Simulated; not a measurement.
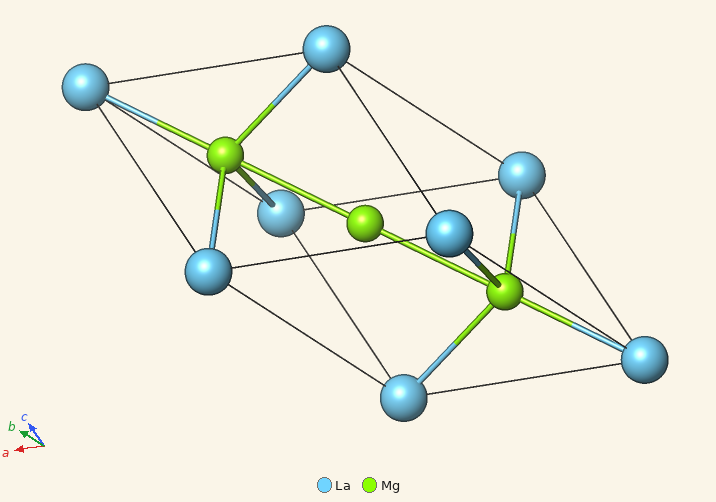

Figure: ball-and-stick view from a general direction. Lines trace the edges of the simulation cell.

Input deck:
```yaml
crystal:
  lattice:
    - [0.0, 3.7892763345, 3.7149767985]
    - [3.7149767985, 0.0, 3.7149767985]
    - [3.7149767985, 3.7892763345, 0.0]
  atoms:
    - { symbol: La, position: [0.0, 0.0, 0.0] }
    - { symbol: Mg, position: [0.5, 0.5, 0.5] }
    - { symbol: Mg, position: [0.25, 0.25, 0.25] }
    - { symbol: Mg, position: [0.75, 0.75, 0.75] }
basis:
  ecutwfc: 420
  ecutrho_ratio: 4
kpoints:
  mp_grid: { grid: [8, 8, 8] }
hamiltonian:
  xc: pbesol
scf:
  occupations: { method: gaussian, width: 0.05 }
output:
  forces: true
  stress: true
  eigenvalues: true
```

Run with DFT PBEsol, scalar-relativistic, plane waves, PAW and these settings: wavefunction cutoff 420 eV, an 8×8×8 grid in reciprocal space, Gaussian smearing of 0.05 eV, no spin polarisation.

How large a gap does the method give, if there is one?

No gap: in this calculation bands cross the Fermi level.

Under what pressure is the structure?

The computed pressure is -0.8 GPa (stretched: it would shrink).

Origin of the cell: a structure type known for this compound. The cell was then strained or its atoms displaced on purpose. It was the input of a calculation with the program.

Time and hardware: the PBEsol single point behind this (4 atoms in its input) needed 3.9 s (wall time) on 4 threads (processor not recorded). The program was a development build.
